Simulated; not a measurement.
Band-structure calculation, with input and output: SiC

The run: band-structure calculation of SiC (Fm-3m, 2 atoms in the cell). Method and program: DFT with r2SCAN, PAW plane waves, no spin polarisation.

The structure is a generated one, with these elements put on the sites of a known structure type; it need not be a known phase.

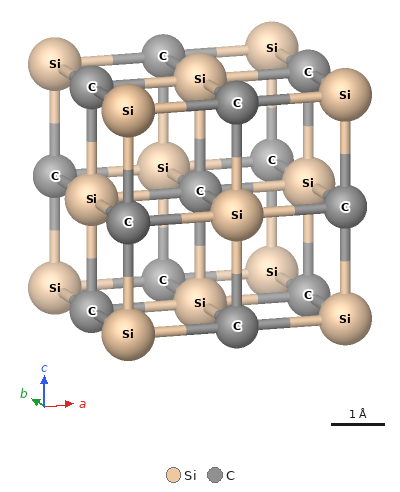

Figure 1. The structure as given in the input (ball-and-stick view of the cell 4 times as large as that of the calculation, set on its symmetry axes, seen slightly off an axis). Near neighbours in the crystal (not all of them lie inside the picture): Si has 6 C at 2.17 Å; C has 6 Si at 2.17 Å.

Results in brief

| quantity | value |
| --- | --- |
| outcome | converged |
| space group (tolerance 0.01 Å) | Fm-3m (225) |
| electrons treated | 8 |
| free energy | −889.1308 eV |
| Fermi energy | 10.653 eV |
| pressure | −35.33 GPa |
| electronic character | metal |
| largest force (length of the vector) | under 0.001 eV/Å |
| hardware | 1 thread of Intel Xeon (Sapphire Rapids), 192 GiB of memory available, shared host |
| wall time | 20 s |
| peak memory | 0.42 GiB |

Notes

The cell is under a tension of 35 GPa at this level, so it is not at its volume of zero pressure.

Input
```yaml
crystal:
  lattice:
    - [0.0, 2.169933, 2.169933]
    - [2.169933, 0.0, 2.169933]
    - [2.169933, 2.169933, 0.0]
  atoms:
    - { symbol: Si, position: [0.0, 0.0, 0.0] }
    - { symbol: C, position: [0.5, 0.5, 0.5] }
  symmetry: { tolerance: 0.0003 }
kpoints:
  mp_grid: { grid: [13, 13, 13], shift: [0, 0, 0] }
  band_path:
    path:
      - [0.0, 0.0, 0.0]
      - [0.5, 0.0, 0.5]
      - [0.625, 0.25, 0.625]
      - [0.375, 0.375, 0.75]
      - [0.0, 0.0, 0.0]
      - [0.5, 0.5, 0.5]
      - [0.5, 0.25, 0.75]
      - [0.5, 0.0, 0.5]
    npoints: 20
magnetization:
  spin_polarized: false
scf:
  occupations: { method: fermi_dirac }
  lower_state_search: "off"
  max_iter: 200
hamiltonian:
  pseudopotentials: { kind: paw }
  xc: r2scan
basis:
  ecutwfc: 500
  fft_grid_basis: typed
output:
  forces: true
  stress: true
  eigenvalues: true
  bader: true
  populations: true
  elf: true
  write_potential: true
  volumetric_format: npy
  dos:
    e_range: [-12, 8]
    de: 0.05
    projected: { site_lists: { C: [C], Si: [Si] } }
  write_density: true
checkpoint:
  read: saved_state
```

Run as:
```bash
dft run input.yaml --threads 1 --pin off --max-ram 2560MiB --backend cpu --events-out ev --progress --plain --runs-dir out
```

What the program printed
```
Engine: dft, x86_64-unknown-linux-gnu
Pseudopotentials: kind: paw
Pseudopotential: Si, paw, valence charge 4, recommended cutoff 500 eV (meta_gga), Si.paw
Pseudopotential: C, paw, valence charge 4, recommended cutoff 500 eV (meta_gga), C.paw
Functional definition: r2SCAN
  parameter k0 = 0.174
  parameter k1 = 0.065
  parameter a1 = 4.9479
  exchange = r2scan_x(k0 = k0, k1 = k1, a1 = a1)
  correlation = r2scan_c
Crystal: 2 atoms, lattice volume = 20.435 Å³
Basis set: ecut = 500 eV, 531 PW (Γ), exchange–correlation on 96×96×96 points (64 copies of the dense FFT grid, shifted against one another)
Bands: 8, of which v1, the nominal top of the filled ones, is band 4 counted from 1 (3 counted from 0)
Symmetry: 48 space group operations
Space group: Fm-3m (ITA 225), of the structure as read, at distance tolerance 8.2e-4 Å
k-points: 84 of 2197
Non-local potential: Si, projectors of the file, l = 0: 2, l = 1: 2, l = 2: 2
Non-local potential: C, projectors of the file, l = 0: 2, l = 1: 2, l = 2: 1
PAW form: soft (Blöchl's): semilocal exchange-correlation on the pseudo side does not see the compensation charge
PAW frozen core: Si, regenerated for the run's functional (the file was generated under x = pbe(κ = 0.804, μ = 0.2195149727645171), c = pbe(β = 0.06672455060314922))
PAW frozen core: C, regenerated for the run's functional (the file was generated under x = pbe(κ = 0.804, μ = 0.2195149727645171), c = pbe(β = 0.06672455060314922))
PAW one-centre angular grid: Si, 302 points (default); XC on 160 Gauss nodes
PAW one-centre angular grid: C, 302 points (default); XC on 239 of its mesh's 2573 points in the sphere
Initial density: read from a saved state, or passed on in memory by an earlier SCF of this step, an earlier step, the calling program or the single point that the run made first
Initial wavefunctions: pseudopotential atomic-orbital guess
Functional: x = r2scan, c = r2scan; τ floored in thin density (d = 2e-4 eV/Å³)
iter 1 solved again at ethr=2.42e-6 eV; its pass at ethr=3.10e-3 eV (dr2=1.93e-4 eV) is discarded
SCF iter   1: F=-889.130621 eV  HF=-889.136154 eV  |F-HF|=5.53e-3  |Δ(HF+E_count)|=         —  Δρ=9.04e-4  dr2=1.81e-4  dr2_τ=1.43e-2  ethr=2.42e-6  ⟨swp⟩=2.1  Hψ=6782  notcnv=0
preconditioner: auto → none  [metal: Δε(μ)=0.085 eV  Ē_g=13.701 eV  σ=0.100 eV  W_gap=0.21  n_scr=0 (ndim 8)  ℏωp=23.2 eV  f_vac=0.000  D(μ)=0.55/eV (n_scr^D=0)]
SCF iter   2: F=-889.130815 eV  HF=-889.130799 eV  |F-HF|=1.65e-5  |Δ(HF+E_count)|=   5.36e-3  Δρ=3.12e-4  dr2=8.89e-6  dr2_τ=7.13e-6  ethr=2.26e-6  ⟨swp⟩=2.0  Hψ=1022  notcnv=0
SCF iter   3: F=-889.130819 eV  HF=-889.130811 eV  |F-HF|=7.83e-6  |Δ(HF+E_count)|=   1.25e-5  Δρ=1.48e-4  dr2=7.15e-7  dr2_τ=6.76e-7  ethr=1.11e-7  ⟨swp⟩=2.4  Hψ=967  notcnv=0
SCF iter   4: F=-889.130819 eV  HF=-889.130819 eV  |F-HF|=3.80e-7  |Δ(HF+E_count)|=   7.63e-6  Δρ=3.61e-5  dr2=5.65e-8  dr2_τ=3.20e-8  ethr=1.25e-9  ⟨swp⟩=10.5  Hψ=5009  notcnv=0
SCF 1 converged in 4 iterations: F = -889.130819 eV  dr2 = 5.65e-8
  greatest PAW one-centre occupation: 0.655 electrons in one spin orbital (limit 2), on the C atom at site 1 (counted from 0), in its partial waves of l = 0
```

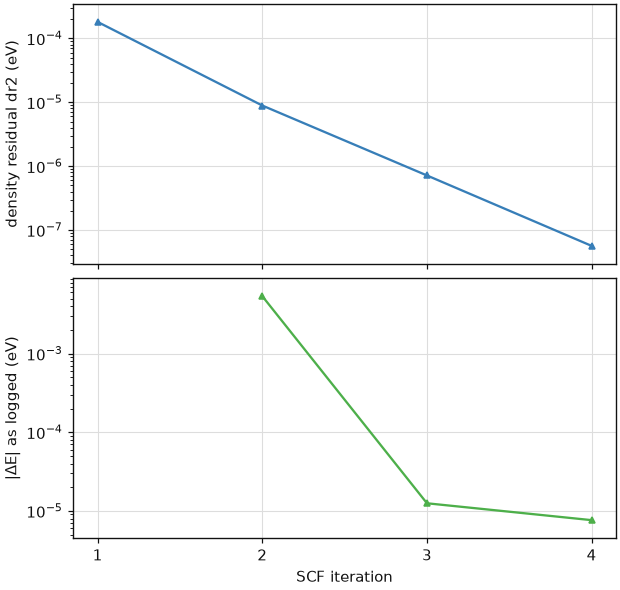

Figure 2. Convergence of the self-consistent field: density residual dr2 and size of the energy change against the SCF iteration. The residual falls at every step.

```
NSCF: frozen V_eff on 141 k-points
SCF converged after 4 iterations
Free energy (F): -889.130819 eV
Harris-Foulkes:  -889.130819 eV  (|F-HF|=3.80e-7)
Internal energy: -889.112982 eV  (E = F + TS)
E sigma→0 (E₀):  -889.121901 eV
Entropy (-TS):   -0.017837 eV (-8.919 meV/atom)
Fermi energy:    10.652700 eV
--- Per-component energies (eV) ---
  E_band       = 33.235493
  E_kinetic    = 127.470408
  E_local      = -65.971567  (includes V_loc(G=0)·N_el)
  E_nonlocal   = 47.310000
  E_hartree    = 20.728337
  E_xc         = -98.305143
  E_vxc        = -114.929106  (∫ρ·V_xc dr)
  E_paw        = -618.991546  (= ΣΔE_a)
  E_vpaw       = -7.748379  (= ΣTr[D̂ρ^β])
  E_aug_tail   = 0.000008  (compensation charges beyond the density's cutoff)
  E_vtau       = 5.647925  (kinetic-family band-sum trace: ∫τ·v_τ [+ j·A + Jᵃ·Aᵃ] dr)
  E_ewald      = -301.252271
  E_core_change = -0.101207  (= ΣΔE_core)
  E_smearing   = -0.017837  (= −TS)
  E_closure    = -0.000000  (closes the sum)
  Σ components = -889.130819   (vs F -889.130819, Δ=0.00e0)
--- Forces (eV/Å), atoms counted from 1 ---
  atom   1  Si    -0.00000000     0.00000000    -0.00000000
  atom   2  C      0.00000000    -0.00000000     0.00000000
  max |Σ_I F_I| component: 4.20e-30 eV/Å
--- Stress (GPa, compression-positive) ---
      -35.327067      -0.000000       0.000000
       -0.000000     -35.327067       0.000000
       -0.000000      -0.000000     -35.327067
  P = ⅓ Tr σ = -35.3271 GPa (-353.271 kbar)
--- Band table (eV; the first three rows and the last of 84) ---
  k-point 0: bands = ["-6.3004", "10.7778", "10.7778", "10.7778", "15.3234", "20.1218", "20.1218", "20.1218"]
  k-point 1: bands = ["-6.1703", "9.9600", "10.7207", "10.7207", "15.7572", "19.8359", "20.2045", "20.2045"]
  k-point 2: bands = ["-5.7816", "8.1875", "10.5782", "10.5782", "16.2971", "19.1491", "19.1491", "19.5894"]
  k-point 83: bands = ["-0.1111", "3.3298", "4.3720", "4.7346", "14.4128", "17.5235", "20.0928", "21.4509"]
--- Löwdin populations: 2 sites ---
  site symbol       q [e]
     0     Si      2.9756
     1      C      4.9251
  spilling = 0.012412 (of n_electrons = 8.000000)
--- Bader charges: 2 sites ---
  site symbol  charge [e]  shift [e]
     0     Si      2.3317     0.0247
     1      C     -2.3317     0.0247
  estimated error of the sums over rays = 2.3e-4 e
```

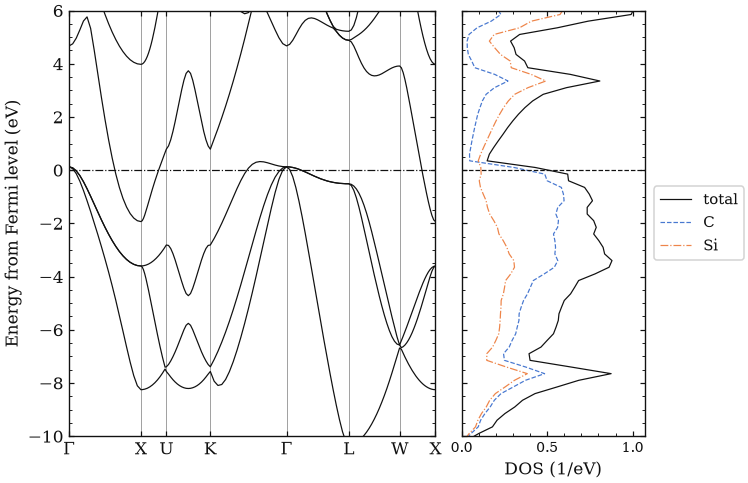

Figure 3. Band structure along Γ–X–U–K–Γ–L–W–X and density of states (projected on Löwdin-orthogonalised atomic shells), with energies from the Fermi level. Bands cross the Fermi level: a metal at this level of theory.

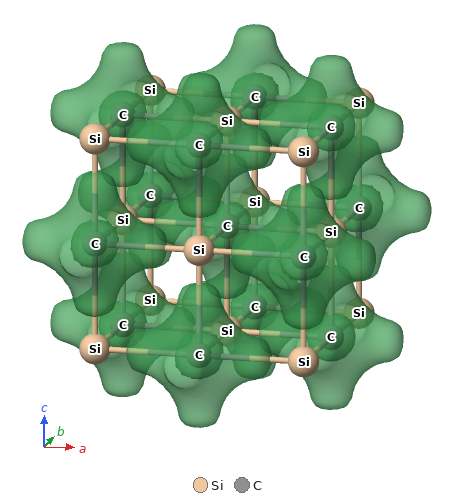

Figure 4. Isosurface of the ELF at 0.65 (green), seen slightly off an axis. Only the valence region is drawn (cores and ρ < 0.01 e/Å³ removed). Sticks mark near contacts. The outline is the cell set on symmetry axes. In a PAW calculation such maps are meaningful between the atoms, not at the nuclei.

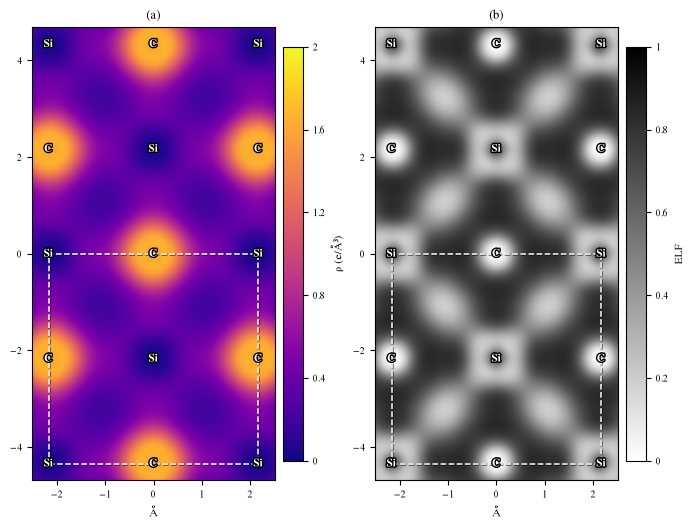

Figure 5. (a) valence charge density (pseudo); (b) electron localisation function on the (100) plane of the conventional cell. Atoms in the plane: Si and C. Away from the nuclei the density in this plane falls to 0.2 e/Å³ at its lowest.
